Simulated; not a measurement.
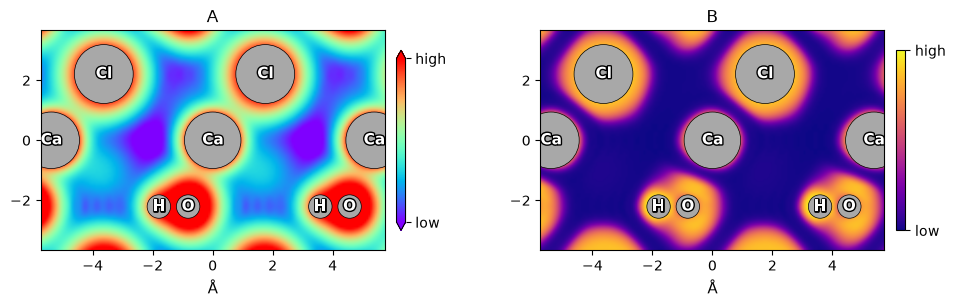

CaHClO: 2 fields on the (110) plane of the conventional cell, with unlabelled colour scales. Grey discs cover the atomic cores.

Space group P3m1; started from the CaGaSiH_156 prototype, which need not be the ambient phase.

Theory: DFT PBE, scalar-relativistic, plane waves, PAW.

**Match the panels to the quantities (electron localisation function and valence pseudo-density).**

Panel A: valence pseudo-density. Panel B: electron localisation function. From the grid: O–H (0.98 Å): ρ at the midpoint is about 3.7 e/Å³; the ELF climbs to about 1 towards the hydrogen, as it does in any bond to H: an ordinary covalent bond to hydrogen. Ca–O (2.36 Å): the density is about 0.28 e/Å³ at the midpoint; the ELF peaks at about 0.85 in the valence shell of O, 0.6 Å from its nucleus, and is about 0.10 at the midpoint; a closed-shell, largely ionic contact.

Run time: a run of the PBE cell relaxation behind this (4 atoms in its input) took 9 s (wall time) on one thread of AMD EPYC 7R32 (Zen 2), with a peak memory of 0.41 GiB. The host was shared, and the program was a development build.
